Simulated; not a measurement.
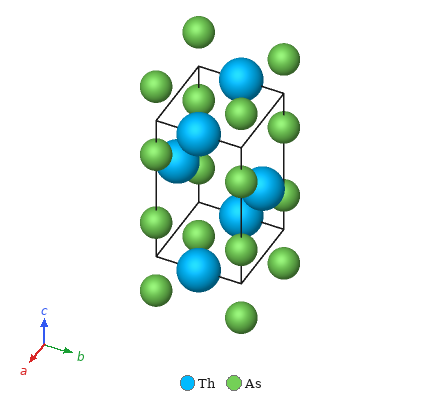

The structure, seen along [211]; the drawing may span several cells.

Structure (in its standard cell), the geometry relaxed at fixed volume with DFT LDA, scalar-relativistic, plane waves, PAW; the starting structure was generated, so it need not be a known form of this composition:

```cif
data_structure
_symmetry_space_group_name_H-M 'P 1'
_symmetry_Int_Tables_number 1
_cell_length_a 4.1345
_cell_length_b 4.1345
_cell_length_c 7.6683
_cell_angle_alpha 90.000
_cell_angle_beta 90.000
_cell_angle_gamma 90.000
_cell_volume 131.08
loop_
_atom_site_label
_atom_site_type_symbol
_atom_site_fract_x
_atom_site_fract_y
_atom_site_fract_z
_atom_site_occupancy
Th1 Th 0.00000 0.50000 0.00000 1
Th2 Th 0.50000 0.00000 0.50000 1
As1 As 0.00000 0.00000 0.25000 1
As2 As 0.00000 0.00000 0.75000 1
```

What does the kinematic electron diffraction pattern along [211] look like at 200 kV (B = 0.3 Å²)?

Answer. The spots form an oblique net whose two shortest vectors correspond to d = 3.64 Å and 2.81 Å, 69.6° apart. They are 0 -1 1 and -1 0 2. The pattern has symmetry 2. A glide plane extinguishes reflections such as 1 -1 -1, 1 1 -3, 3 -3 -3; reflections such as 1 -3 1, 1 3 -5, 3 -1 -5 are allowed by the space group but vanish because the atoms sit on special positions.

Strongest reflections with d > 0.91 Å, one of each family (|F|² from tabulated Gaussian fits of the electron scattering factors, times a small damping for the curvature of the Ewald sphere):

```csv
hkl,d (Å),I (strongest = 100)
0 1 -1,3.639,100
2 0 -4,1.406,35
2 -1 -3,1.498,19
1 0 -2,2.811,13
0 3 -3,1.213,12
2 -4 0,0.924,11
```

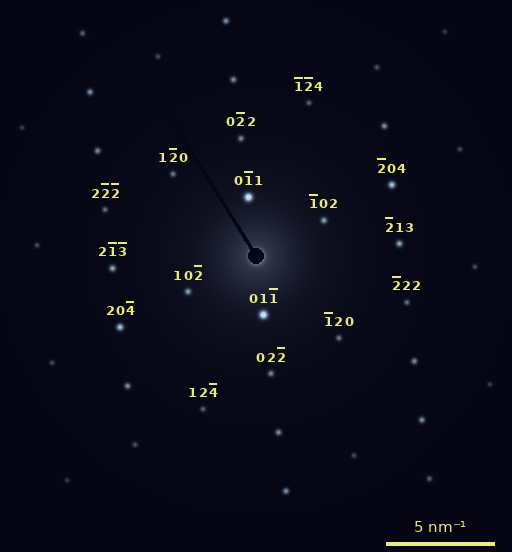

Calculated pattern, seen from the source side with [211] pointing towards the source.

Cost: a run of the LDA fixed-volume relaxation behind this (4 atoms in its input) took 22 s (wall time) on 4 threads of Arm Neoverse N1. Launch command: `dft run input.yaml --threads 4 --pin off --max-ram 4096MiB --backend cpu --events-out ev --progress --plain --runs-dir out`. The host was shared with other jobs. The program was a development build.
